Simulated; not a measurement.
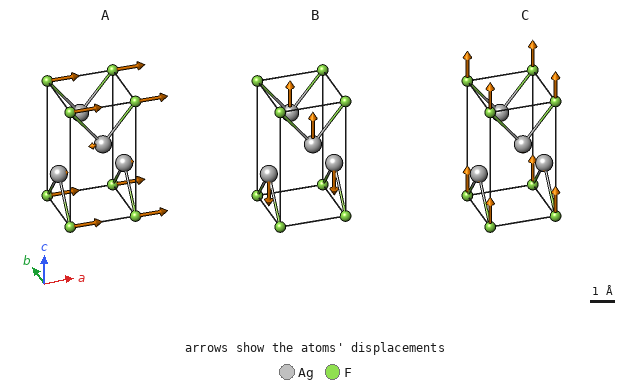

Modes of a crystal of Ag2F (a generated structure), space group P-4m2 (No. 115), at the zone centre (one member of each degenerate set). The orange arrows give the relative displacements of the atoms. Style: ball-and-stick. Shown: the cell of the calculation, from a free direction.

Computed with DFT PBE, scalar-relativistic, plane waves, PAW.

The frequencies depend somewhat on the k-mesh and the smearing.

Q: Which are infrared-active and which Raman-active?

A: A is E, infrared- and Raman-active by symmetry (131 cm⁻¹). B is A₁, Raman-active by symmetry (174 cm⁻¹). C is B₂, infrared- and Raman-active by symmetry (275 cm⁻¹). In a metal the free carriers screen the infrared response.

Timing: the PBE phonon run behind this took 3.7 min on one thread of Intel Xeon Platinum 8375C (Ice Lake), with a peak memory of 1.5 GiB. The host was shared with other jobs. The program was a development build.
